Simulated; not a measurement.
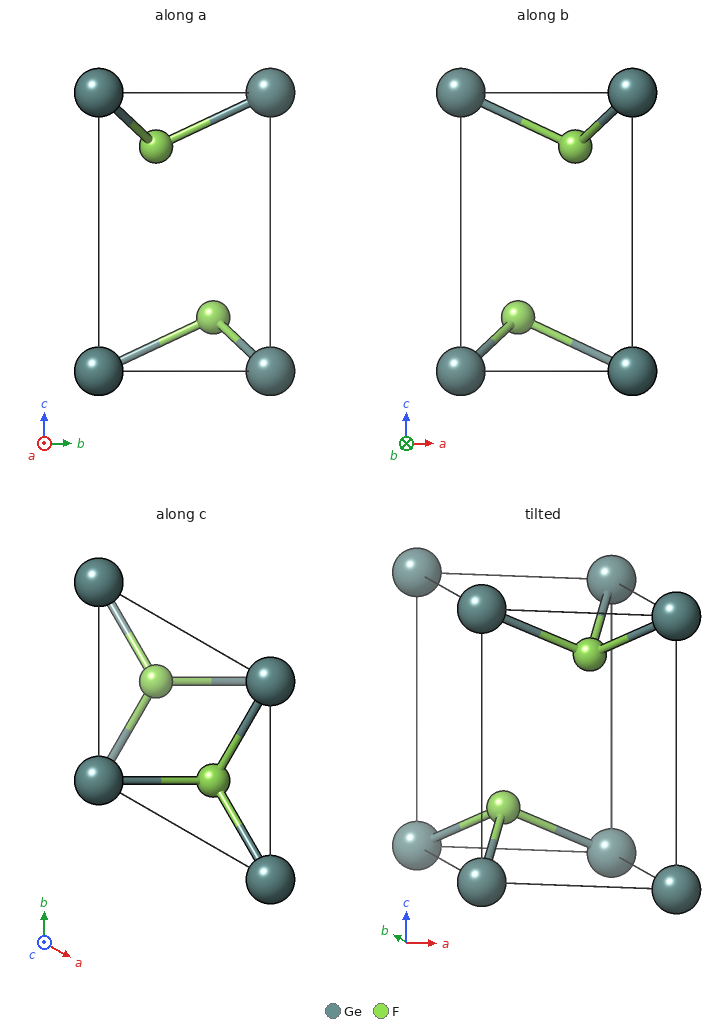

An orthographic ball-and-stick view of the structure, along the a axis, along the b axis, along the c axis and slightly off an axis. The wireframe shows the conventional unit cell.

Lattice parameters: a = 3.5930 Å, b = 3.5930 Å, c = 5.0516 Å, α = 90.000°, β = 90.000°, γ = 120.000°.

Q: Convert the drawing into a CIF with its space group and independent sites, with free fractional coordinates to two decimals.

A:
```cif
data_structure
_symmetry_space_group_name_H-M 'P -3 m 1'
_symmetry_Int_Tables_number 164
_cell_length_a 3.5930
_cell_length_b 3.5930
_cell_length_c 5.0516
_cell_angle_alpha 90.000
_cell_angle_beta 90.000
_cell_angle_gamma 120.000
_cell_volume 56.48
loop_
_atom_site_label
_atom_site_type_symbol
_atom_site_symmetry_multiplicity
_atom_site_Wyckoff_symbol
_atom_site_fract_x
_atom_site_fract_y
_atom_site_fract_z
_atom_site_occupancy
Ge1 Ge 1 a 0.00 0.00 0.00 1
F1 F 2 d 0.3333 0.6667 0.19 1
```

Starting structure: a structure type filled with these elements by a generator (whether the compound takes this form wasn't checked). The structure drawn was relaxed with DFT, PBE, PAW with the program's default frozen-core files, scalar-relativistic.

Run time: the run behind this (3 atoms in its input) took 4.1 min on one thread (processor not recorded). The command was `dft run input.yaml --threads 1 --pin off --max-ram 3072MiB --backend cpu --events-out ev --progress --plain --runs-dir out`. The program was a development build.
